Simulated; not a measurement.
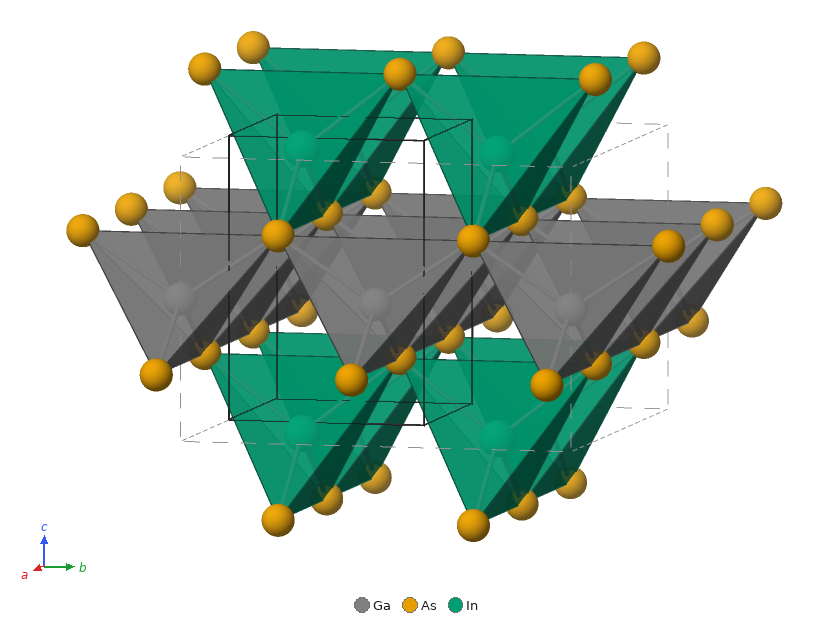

An orthographic polyhedral view of the structure, slightly off an axis. Shown are 2×2×1 repeats of the unit cell, one of them outlined in solid lines. Some neighbours outside the box are added.

InGaAs2, a = 4.21 Å, b = 4.16 Å, c = 5.91 Å, α = 90.00°, β = 90.00°, γ = 90.00°.

All computed values are from DFT, r2SCAN, plane waves, PAW. Settings: plane waves up to 500 eV, a 6×6×4 mesh of k-points, Fermi-Dirac smearing of 0.02 eV, no spin polarisation.

Is the electronic structure metallic or gapped?

Answer. A semiconductor at this level, with a gap of 0.18 eV, direct.

Under what pressure is the structure?

Answer. The computed pressure is -0.8 GPa (stretched: it would shrink). The stress isn't hydrostatic: its largest component is 1.5 GPa in size.

The cell started as a structure type filled with these elements by a generator (whether the compound takes this form wasn't checked). The cell was then strained or its atoms displaced on purpose. A calculation with the program used it as input.

Run time: the r2SCAN single point behind this (4 atoms in its input) needed 12 s of wall time on 4 threads (processor not recorded). The program was a development build.
